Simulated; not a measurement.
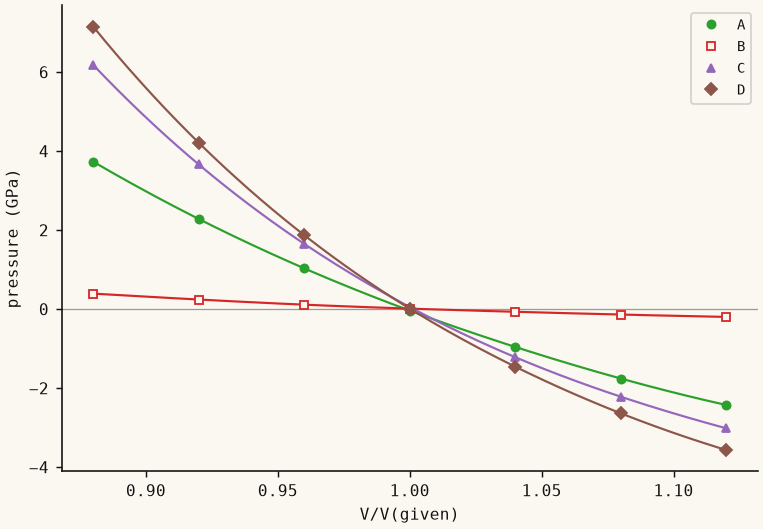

The plot gives the computed pressure against V/V(given), with one curve for each element, for Bi, La, Rb and Sn (all in space group P6_3/mmc (No. 194)). The labels are replaced by letters.

Computed with an electronic-structure code: plane-wave DFT, scalar-relativistic PAW made under PBE with cores redone for the functional, no dispersion; the given relaxed cell is scaled uniformly, energy at zero smearing counts from the unscaled cell, pressure at the given Fermi-Dirac smearing is positive in compression. Level: BLYP, no spin polarisation.

| setting | value |
| --- | --- |
| wave cutoff | 420 eV |
| smearing width | 0.1 eV |

Q: Which letter stands for which compound?

A: A: La; B: Rb; C: Sn; D: Bi.

Cost: 28 timed runs behind this (BLYP equation of state) needed 0.94 to 3.1 s of wall time each (median 2 s), on 2 threads of Arm Neoverse V1 or Arm Neoverse V2 (where recorded). Some shared hosts; development build.
